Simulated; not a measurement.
Run report: NiGe, single-point calculation (part 2 of 2)

NiGe (2 atoms in the cell); DFT r2SCAN, scalar-relativistic, plane waves, PAW, spin-polarised; cutoff 500 eV, 14×14×14 k-mesh, Gaussian smearing of 0.1 eV, collinear spins. The structure was built on a prototype by a generator; it need not be a known phase. It belongs to a series of runs on one base structure; here: large parallel starting moments.

Log, continued
```
SCF iter   1: F=-10142.137780 eV  HF=-10147.110023 eV  |F-HF|=4.97e0  |Δ(HF+E_count)|=         —  Δρ=2.21e-1 (↑7.08e-2 ↓2.21e-1)  dr2=7.37e0  dr2_τ=7.65e-2  dr2_m=6.84e0  M=0.404 μB ∫|m|=0.584 μB  β_m=0.30  ethr=3.10e-3  ⟨swp⟩=5.6  Hψ=20025  notcnv=0
preconditioner: auto → Kerker (q_TF=auto, 2.675 Å⁻¹)  [metal: Δε(μ)=0.032 eV  Ē_g=19.978 eV  σ=0.100 eV  W_gap=0.18  n_scr=14 (ndim 8)  ℏωp=30.3 eV  f_vac=0.000  D(μ)=1.13/eV (n_scr^D=8)]
spin=Collinear: Kerker preconditioning applied to the charge; magnetization (m = ρ↑ − ρ↓) channel mixes plain (no charge-response kernel on spin).
SCF iter   2: F=-10147.095971 eV  HF=-10146.870464 eV  |F-HF|=2.26e-1  |Δ(HF+E_count)|=   2.40e-1  Δρ=9.69e-2 (↑9.69e-2 ↓7.37e-2)  dr2=2.99e-1  dr2_τ=1.17e-2  dr2_m=2.30e0  M=0.614 μB ∫|m|=0.818 μB  β_m=0.30  ethr=3.10e-3  ⟨swp⟩=3.0  Hψ=11890  notcnv=0  defer=306  κ⁻¹=1.0e0(r=1)
SCF iter   3: F=-10147.008356 eV  HF=-10147.130981 eV  |F-HF|=1.23e-1  |Δ(HF+E_count)|=   2.61e-1  Δρ=9.25e-2 (↑6.10e-2 ↓9.25e-2)  dr2=7.16e-1  dr2_τ=1.03e-2  dr2_m=1.90e0  M=0.397 μB ∫|m|=0.622 μB  β_m=0.30  ethr=9.36e-4  ⟨swp⟩=2.2  Hψ=9293  notcnv=0  defer=285  κ⁻¹=9.6e-4(r=2)
SCF iter   4: F=-10144.789714 eV  HF=-10147.445483 eV  |F-HF|=2.66e0  |Δ(HF+E_count)|=   3.15e-1  Δρ=9.35e-2 (↑9.35e-2 ↓2.56e-2)  dr2=3.65e0  dr2_τ=8.24e-3  dr2_m=4.27e-1  M=0.635 μB ∫|m|=0.840 μB  β_m=0.30  ethr=9.36e-4  ⟨swp⟩=3.1  Hψ=8540  notcnv=0  defer=285  κ⁻¹=4.7e-5(r=3)
SCF iter   5: F=-10147.385177 eV  HF=-10147.276885 eV  |F-HF|=1.08e-1  |Δ(HF+E_count)|=   1.69e-1  Δρ=5.22e-2 (↑5.22e-2 ↓3.99e-2)  dr2=5.22e-2  dr2_τ=6.26e-3  dr2_m=6.97e-1  M=0.356 μB ∫|m|=0.609 μB  β_m=0.30  ethr=9.36e-4  ⟨swp⟩=2.4  Hψ=9105  notcnv=0  defer=279  κ⁻¹=1.8e-5(r=4)
SCF iter   6: F=-10147.413565 eV  HF=-10147.332291 eV  |F-HF|=8.13e-2  |Δ(HF+E_count)|=   5.54e-2  Δρ=4.50e-2 (↑3.44e-2 ↓4.50e-2)  dr2=2.19e-2  dr2_τ=2.29e-3  dr2_m=5.19e-1  M=0.274 μB ∫|m|=0.522 μB  β_m=0.30  ethr=1.63e-4  ⟨swp⟩=2.1  Hψ=9708  notcnv=0  defer=279  κ⁻¹=2.2e-6(r=5)
SCF iter   7: F=-10147.443021 eV  HF=-10147.386897 eV  |F-HF|=5.61e-2  |Δ(HF+E_count)|=   5.46e-2  Δρ=3.58e-2 (↑3.05e-2 ↓3.58e-2)  dr2=9.31e-3  dr2_τ=1.50e-3  dr2_m=3.63e-1  M=0.224 μB ∫|m|=0.459 μB  β_m=0.46  ethr=6.83e-5  ⟨swp⟩=2.0  Hψ=8409  notcnv=0  defer=277
Mixer restart at iter 7: flushing history
spin-set hold released at iteration 7 (site moments contracting): the magnetisation degrees of freedom join the quasi-Newton model from the next iteration; the mixer history was flushed
SCF iter   8: F=-10147.453305 eV  HF=-10147.416939 eV  |F-HF|=3.64e-2  |Δ(HF+E_count)|=   3.00e-2  Δρ=2.56e-2 (↑1.96e-2 ↓2.56e-2)  dr2=1.19e-2  dr2_τ=7.30e-4  dr2_m=1.69e-1  M=0.179 μB ∫|m|=0.405 μB  β_m=0.38  ethr=2.91e-5  ⟨swp⟩=2.0  Hψ=8603  notcnv=0  defer=277  κ⁻¹=1.0e0(r=1)
SCF iter   9: F=-10147.477582 eV  HF=-10147.428868 eV  |F-HF|=4.87e-2  |Δ(HF+E_count)|=   1.19e-2  Δρ=3.88e-3 (↑3.88e-3 ↓1.55e-3)  dr2=1.06e-3  dr2_τ=1.27e-5  dr2_m=2.17e-3  M=0.081 μB ∫|m|=0.259 μB  β_m=0.30  ethr=2.91e-5  ⟨swp⟩=2.0  Hψ=9074  notcnv=0  defer=279  κ⁻¹=2.5e-2(r=2)
SCF iter  10: F=-10147.481857 eV  HF=-10147.448721 eV  |F-HF|=3.31e-2  |Δ(HF+E_count)|=   1.99e-2  Δρ=2.86e-3 (↑1.78e-3 ↓2.86e-3)  dr2=1.50e-3  dr2_τ=2.97e-6  dr2_m=1.65e-3  M=0.065 μB ∫|m|=0.221 μB  β_m=0.30  ethr=3.32e-6  ⟨swp⟩=2.0  Hψ=9476  notcnv=0  defer=279  κ⁻¹=2.1e-4(r=3)
SCF iter  11: F=-10147.489816 eV  HF=-10147.486119 eV  |F-HF|=3.70e-3  |Δ(HF+E_count)|=   3.74e-2  Δρ=2.42e-3 (↑2.42e-3 ↓8.58e-4)  dr2=1.05e-3  dr2_τ=5.02e-6  dr2_m=6.36e-4  M=0.017 μB ∫|m|=0.104 μB  β_m=0.33  ethr=3.32e-6  ⟨swp⟩=2.0  Hψ=9377  notcnv=0  defer=276  κ⁻¹=7.7e-5(r=4)
SCF iter  12: F=-10147.490648 eV  HF=-10147.490731 eV  |F-HF|=8.31e-5  |Δ(HF+E_count)|=   4.61e-3  Δρ=1.88e-3 (↑1.88e-3 ↓1.27e-3)  dr2=1.90e-3  dr2_τ=3.22e-6  dr2_m=2.10e-4  M=0.000 μB ∫|m|=0.053 μB  β_m=0.30  ethr=3.28e-6  ⟨swp⟩=2.0  Hψ=8734  notcnv=0  defer=271  κ⁻¹=5.8e-5(r=5)
SCF iter  13: F=-10147.491697 eV  HF=-10147.490993 eV  |F-HF|=7.04e-4  |Δ(HF+E_count)|=   2.62e-4  Δρ=6.98e-4 (↑6.74e-4 ↓6.98e-4)  dr2=3.36e-4  dr2_τ=1.51e-6  dr2_m=2.32e-5  M=0.011 μB ∫|m|=0.034 μB  β_m=0.36  ethr=3.28e-6  ⟨swp⟩=2.0  Hψ=8739  notcnv=0  defer=270  κ⁻¹=8.7e-6(r=6)
SCF iter  14: F=-10147.492083 eV  HF=-10147.492008 eV  |F-HF|=7.54e-5  |Δ(HF+E_count)|=   1.01e-3  Δρ=5.33e-4 (↑1.71e-4 ↓5.33e-4)  dr2=2.20e-5  dr2_τ=2.47e-7  dr2_m=3.79e-5  M=0.003 μB ∫|m|=0.009 μB  β_m=1.20  ethr=1.05e-6  ⟨swp⟩=2.0  Hψ=8492  notcnv=0  defer=270  κ⁻¹=5.2e-6(r=7)
SCF iter  15: F=-10147.492081 eV  HF=-10147.492097 eV  |F-HF|=1.67e-5  |Δ(HF+E_count)|=   8.96e-5  Δρ=2.80e-4 (↑1.59e-4 ↓2.80e-4)  dr2=4.53e-5  dr2_τ=4.93e-8  dr2_m=1.32e-6  M=0.000 μB ∫|m|=0.001 μB  β_m=0.43  ethr=6.87e-8  ⟨swp⟩=2.0  Hψ=7846  notcnv=0  defer=270  κ⁻¹=2.5e-6(r=8)
SCF iter  16: F=-10147.492083 eV  HF=-10147.492102 eV  |F-HF|=1.89e-5  |Δ(HF+E_count)|=   4.75e-6  Δρ=1.83e-4 (↑1.83e-4 ↓1.73e-4)  dr2=3.19e-5  dr2_τ=3.49e-8  dr2_m=5.47e-8  M=0.000 μB ∫|m|=0.001 μB  β_m=0.50  ethr=6.87e-8  ⟨swp⟩=1.0  Hψ=4288  notcnv=0  defer=270  κ⁻¹=2.0e-7(r=8)
SCF iter  17: F=-10147.492099 eV  HF=-10147.492099 eV  |F-HF|=6.53e-8  |Δ(HF+E_count)|=   3.17e-6  Δρ=2.55e-5 (↑2.55e-5 ↓1.91e-5)  dr2=4.23e-7  dr2_τ=8.36e-10  dr2_m=1.37e-8  M=0.000 μB ∫|m|=0.000 μB  β_m=1.20  ethr=6.87e-8  ⟨swp⟩=1.0  Hψ=4316  notcnv=0  defer=270  κ⁻¹=2.0e-7(r=8)
SCF iter  18: F=-10147.492099 eV  HF=-10147.492099 eV  |F-HF|=5.64e-7  |Δ(HF+E_count)|=   2.52e-7  Δρ=4.25e-5 (↑4.25e-5 ↓3.01e-5)  dr2=1.30e-6  dr2_τ=1.26e-9  dr2_m=1.51e-8  M=0.000 μB ∫|m|=0.000 μB  β_m=1.20  ethr=1.32e-9  ⟨swp⟩=2.0  Hψ=5715  notcnv=0  defer=270  κ⁻¹=1.9e-7(r=8)
SCF iter  19: F=-10147.492099 eV  HF=-10147.492099 eV  |F-HF|=1.68e-7  |Δ(HF+E_count)|=   2.94e-8  Δρ=2.65e-5 (↑2.65e-5 ↓1.18e-5)  dr2=3.70e-7  dr2_τ=4.66e-10  dr2_m=1.99e-8  M=0.000 μB ∫|m|=0.000 μB  β_m=1.20  ethr=1.32e-9  ⟨swp⟩=1.6  Hψ=4758  notcnv=0  defer=270  κ⁻¹=3.0e-7(r=8)
iter 20 did not close the SCF: its close was put off for a magnetic moment that had not settled (scf_convergence_deferred on its scf_iter line)
SCF iter  20: F=-10147.492099 eV  HF=-10147.492099 eV  |F-HF|=1.22e-7  |Δ(HF+E_count)|=   1.14e-7  Δρ=3.88e-6 (↑3.88e-6 ↓3.23e-6)  dr2=1.92e-9  dr2_τ=1.05e-11  dr2_m=3.67e-9  M=0.000 μB ∫|m|=0.000 μB  β_m=1.20  ethr=3.13e-10  ⟨swp⟩=11.2  Hψ=30632  notcnv=0  κ⁻¹=6.2e-8(r=8)
iter 21 did not close the SCF: its close was put off for a magnetic moment that had not settled (scf_convergence_deferred on its scf_iter line)
SCF iter  21: F=-10147.492099 eV  HF=-10147.492099 eV  |F-HF|=2.58e-8  |Δ(HF+E_count)|=   1.18e-7  Δρ=1.45e-6 (↑1.19e-6 ↓1.45e-6)  dr2=6.75e-10  dr2_τ=6.58e-12  dr2_m=3.96e-10  M=0.000 μB ∫|m|=0.000 μB  β_m=1.20  ethr=6.01e-12  ⟨swp⟩=5.0  Hψ=25665  notcnv=0  κ⁻¹=6.4e-7(r=8)
iter 22 did not close the SCF: its close was put off for a magnetic moment that had not settled (scf_convergence_deferred on its scf_iter line)
SCF iter  22: F=-10147.492099 eV  HF=-10147.492099 eV  |F-HF|=1.72e-9  |Δ(HF+E_count)|=   2.60e-8  Δρ=1.13e-6 (↑1.13e-6 ↓4.15e-7)  dr2=3.58e-10  dr2_τ=1.36e-12  dr2_m=1.57e-10  M=-0.000 μB ∫|m|=0.000 μB  β_m=1.20  ethr=2.11e-12  ⟨swp⟩=4.3  Hψ=25653  notcnv=0  κ⁻¹=1.1e-6(r=8)
iter 23 did not close the SCF: its close was put off for a magnetic moment that had not settled (scf_convergence_deferred on its scf_iter line)
SCF iter  23: F=-10147.492099 eV  HF=-10147.492099 eV  |F-HF|=5.98e-9  |Δ(HF+E_count)|=   4.76e-9  Δρ=1.24e-6 (↑1.24e-6 ↓7.21e-7)  dr2=1.17e-10  dr2_τ=8.37e-13  dr2_m=2.99e-10  M=-0.000 μB ∫|m|=0.000 μB  β_m=1.20  ethr=1.12e-12  ⟨swp⟩=4.0  Hψ=22661  notcnv=0  κ⁻¹=5.2e-7(r=8)
iter 24 did not close the SCF: its close was put off for a magnetic moment that had not settled (scf_convergence_deferred on its scf_iter line)
SCF iter  24: F=-10147.492099 eV  HF=-10147.492099 eV  |F-HF|=4.63e-9  |Δ(HF+E_count)|=   1.92e-9  Δρ=1.31e-6 (↑1.31e-6 ↓4.58e-7)  dr2=2.04e-10  dr2_τ=7.24e-13  dr2_m=2.30e-10  M=-0.000 μB ∫|m|=0.000 μB  β_m=0.39  ethr=1.00e-12  ⟨swp⟩=4.0  Hψ=21708  notcnv=0  κ⁻¹=1.6e-8(r=8)
iter 25 did not close the SCF: its close was put off for a magnetic moment that had not settled (scf_convergence_deferred on its scf_iter line)
SCF iter  25: F=-10147.492099 eV  HF=-10147.492099 eV  |F-HF|=1.52e-9  |Δ(HF+E_count)|=   4.22e-9  Δρ=7.44e-7 (↑7.44e-7 ↓3.43e-7)  dr2=5.56e-11  dr2_τ=6.09e-13  dr2_m=8.17e-11  M=-0.000 μB ∫|m|=0.000 μB  β_m=0.54  ethr=1.00e-12  ⟨swp⟩=4.0  Hψ=22765  notcnv=0  κ⁻¹=5.0e-7(r=8)
SCF iter  26: F=-10147.492099 eV  HF=-10147.492099 eV  |F-HF|=4.66e-10  |Δ(HF+E_count)|=   1.50e-9  Δρ=3.55e-7 (↑3.55e-7 ↓3.22e-7)  dr2=4.21e-11  dr2_τ=2.89e-13  dr2_m=1.03e-11  M=0.000 μB ∫|m|=0.000 μB  ethr=1.00e-12  ⟨swp⟩=4.0  Hψ=22895  notcnv=0
WARN: the starting moments were not kept: the SCF closed with an absolute magnetisation of 8.1e-6 μB, where they sum to 2.5 μB in size (1 site). That is at most 0.1 of that sum. Measured as dr2_m measures the in/out step, that magnetisation stands 1.0e-10 eV from none, at or under the dr2_threshold of 1.0e-7 eV: it is no larger than a step whose dr2_m would equal this threshold. The system may hold no moment; this SCF shows only that its start led to no more than that. To try another start: raise the starting moments (crystal.atoms[].spin, magnetization.per_species, magnetization.initial_magnetization, or on a non-collinear deck that types none of these the spinor_matrix: blocks that start its atoms; where the total moment is fixed, keep their sum and leave initial_magnetization as it is; typed ones take the place of any that the run laid by itself, positive ones on a crystal's lanthanoids without a Hubbard term where scf.initial_density.shell_occupations: [] is typed) or, if the notice of its spin-set hold's release reads "site moments contracting" or "site moments show no strong build", lengthen the hold (scf.mixing.spin_hold: { on: { confirm: 4 } }). Each may lead to a state that holds a moment. A second SCF, from the converged charge density, with the starting moments and any scf.initial_density.shell_occupations laid on it anew, would have followed, and was not run: the deck does not ask for one (magnetization.retry_lost_moments is false, the default). To let it run, set magnetization.retry_lost_moments: true and run the deck again, where that key's refused combinations let it; where memory then withholds it, that run's warning says so.
SCF 1 converged in 26 iterations: F = -10147.492099 eV  dr2 = 4.21e-11
  greatest PAW one-centre occupation: 1.001 electrons in one spin orbital (limit 2), on the Ni atom at site 0 (counted from 0), in its partial waves of l = 1
```

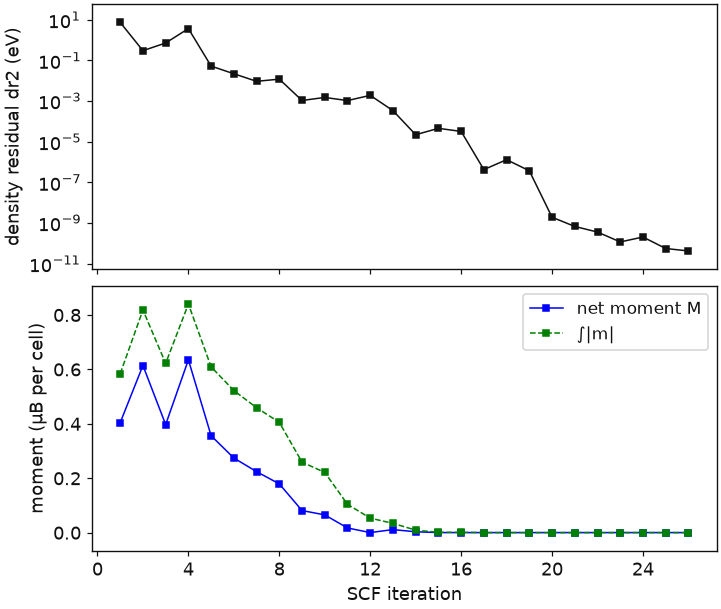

Figure 1. Convergence of the self-consistent field: density residual dr2 and magnetic moment against the SCF iteration. The residual falls unevenly and jumps up by a factor of two or more 4 times on the way down. The net moment goes from 0.4 to 0.0 μB per cell, and ∫|m| falls to zero.

```
this state was not tested for a lower state beside it, because the mixer in use, unlike msr1, does not test its closes by its own steps (another_mixer; see scf.mixing.algorithm and scf.lower_state_search)
SCF converged after 26 iterations
Magnetization: 0.0000 μB (16.0000 up, 16.0000 down)
Absolute magnetization: 0.0000 μB (∫|ρ↑−ρ↓|, with the PAW one-centre terms)
Spin contamination: 0.0000 ħ² per cell (⟨S²⟩ above its minimum at these occupations)
Per-site moments (μB) at R_I (Å): [(5.710675423832844e-6, 0.9363375537837001), (8.568175736269886e-7, 0.9363375537837001)]
Free energy (F): -10147.492099 eV
Harris-Foulkes:  -10147.492099 eV  (|F-HF|=4.66e-10)
Internal energy: -10147.487071 eV  (E = F + TS)
E sigma→0 (E₀):  -10147.489585 eV
Entropy (-TS):   -0.005028 eV (-2.514 meV/atom)
Fermi energy:    10.021312 eV
--- Per-component energies (eV) ---
  E_band       = -582.555063
  E_kinetic    = 395.519248
  E_local      = -6915.538464  (includes V_loc(G=0)·N_el)
  E_nonlocal   = 1063.032903
  E_hartree    = 2968.512811
  E_xc         = -147.053110
  E_vxc        = -184.041320  (∫ρ·V_xc dr)
  E_paw        = -3680.969062  (= ΣΔE_a)
  E_vpaw       = -891.293875  (= ΣTr[D̂ρ^β])
  E_aug_tail   = 0.000253  (compensation charges beyond the density's cutoff)
  E_vtau       = 12.740930  (kinetic-family band-sum trace: ∫τ·v_τ [+ j·A + Jᵃ·Aᵃ] dr)
  E_ewald      = -3829.605816
  E_core_change = -1.385834  (= ΣΔE_core)
  E_smearing   = -0.005028  (= −TS)
  E_closure    = -0.000000  (closes the sum)
  Σ components = -10147.492099   (vs F -10147.492099, Δ=0.00e0)
--- Forces (eV/Å), atoms counted from 1 ---
  atom   1  Ni    -0.00000000     0.00000000    -0.00000000
  atom   2  Ge    -0.00000000     0.00000000    -0.00000000
  max |Σ_I F_I| component: 1.69e-16 eV/Å
--- Stress (GPa, compression-positive) ---
        1.212875      -0.000000       0.000000
        0.000000       1.212875      -0.000000
        0.000000      -0.000000       1.212875
  P = ⅓ Tr σ = 1.2129 GPa (12.129 kbar)
--- Band table (eV; the first three rows and the last of 208) ---
  k-point 0 ↑: bands = ["-96.8525", "-55.7931", "-55.7931", "-55.7931", "-14.8224", "-14.8224", "-14.8224", "-14.7908", "-14.7908", "-1.1965", "7.0328", "7.0328", "7.0328", "8.0955", "8.0955", "15.4796", "15.4796", "15.4796", "17.9384", "18.3622", "18.3622", "18.3622"]
  k-point 1 ↑: bands = ["-96.8525", "-55.7931", "-55.7931", "-55.7931", "-14.8224", "-14.8220", "-14.8220", "-14.7907", "-14.7907", "-1.1224", "6.9923", "7.0476", "7.0476", "8.0907", "8.0907", "14.5995", "15.2892", "15.2892", "18.0376", "18.5952", "18.5952", "18.9589"]
  k-point 2 ↑: bands = ["-96.8524", "-55.7934", "-55.7931", "-55.7931", "-14.8224", "-14.8211", "-14.8211", "-14.7904", "-14.7904", "-0.9036", "6.8719", "7.0868", "7.0868", "8.0812", "8.0812", "13.0677", "14.8621", "14.8621", "17.9085", "19.0858", "19.0858", "20.1306"]
  k-point 103 ↓: bands = ["-96.8523", "-55.7943", "-55.7939", "-55.7936", "-14.8232", "-14.8179", "-14.8088", "-14.7930", "-14.7843", "1.9059", "6.1916", "6.8588", "7.7436", "8.1441", "8.4648", "8.6255", "9.1673", "10.2013", "18.5510", "19.6232", "21.3454", "21.8937"]
--- Löwdin populations: 2 sites ---
  site symbol       q [e]    m [muB]
     0     Ni     17.5776     0.0000
     1     Ge     14.2741     0.0000
  spilling = 0.004634 (of n_electrons = 32.000000)
```

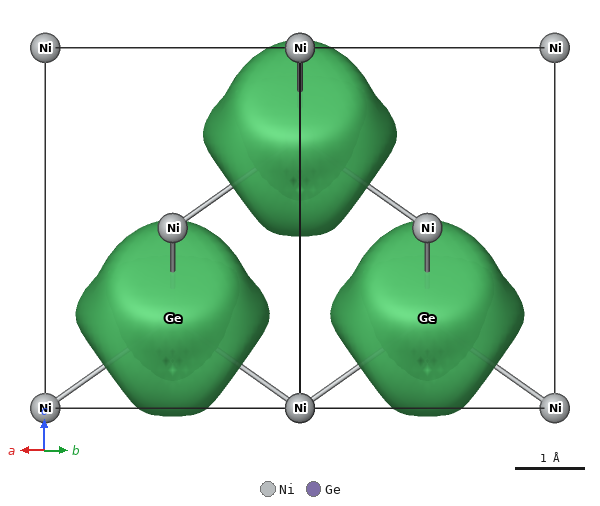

Figure 2. Isosurface of the ELF at 0.4 (green), seen along [110]. Core shells and regions of very low density are left out. Sticks mark near contacts. The outline is the cell set on symmetry axes. Values along some short contacts: Ni–Ge (2.27 Å): the ELF is about 0.45 at the midpoint (metallic bonding. The plotted fields are those of the smooth pseudo-waves, so they aren't physical inside the PAW spheres.

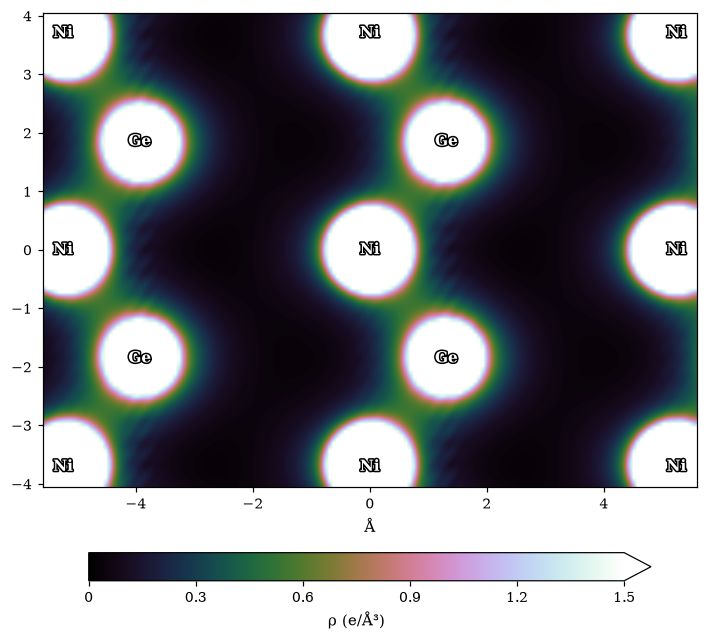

Figure 3. Valence electron density on the (110) plane of the conventional cell. The section cuts through Ni and Ge sites. Ni–Ge (2.27 Å): ρ is about 0.55 e/Å³ halfway. Away from the nuclei the density in this plane falls to 0.03 e/Å³ at its lowest.

The run was set up as follows.

The input
```yaml
crystal:
  lattice:
    - [0.0, 2.6210653999, 2.6210653999]
    - [2.6210653999, 0.0, 2.6210653999]
    - [2.6210653999, 2.6210653999, 0.0]
  atoms:
    - { symbol: Ni, position: [0.0, 0.0, 0.0], spin: 2.5 }
    - { symbol: Ge, position: [0.25, 0.25, 0.25] }
basis:
  ecutwfc: 500
kpoints:
  mp_grid: { grid: [14, 14, 14] }
hamiltonian:
  xc: r2scan
scf:
  occupations: { method: gaussian, width: 0.1 }
  lower_state_search: "off"
output:
  forces: true
  stress: true
  eigenvalues: true
  populations: true
  write_density: true
  write_potential: true
  elf: true
  volumetric_format: npy
magnetization:
  spin_polarized: true
```

Command:
```bash
dft run input.yaml --threads 1 --pin off --max-ram 2560MiB --backend cpu --events-out ev --progress --plain --runs-dir out
```

Results in brief

```tsv
quantity	value
outcome	converged
space group (tolerance 0.01 Å)	F-43m (216)
electrons treated	32
free energy	−10147.4921 eV
Fermi energy	10.021 eV
gap on the k-point mesh	none (metallic)
net moment of the cell	0.00 μB
integrated absolute moment	0.00 μB
pressure	1.21 GPa
largest force (length of the vector)	under 0.001 eV/Å
hardware	1 thread of Intel Xeon (Granite Rapids), 16 GiB of memory available, shared host
wall time	58 s
peak memory	0.65 GiB
```

Remarks

The electronic state found may not be the lowest one. The program warns: starting moments were lost or changed; no lower state was ruled out.
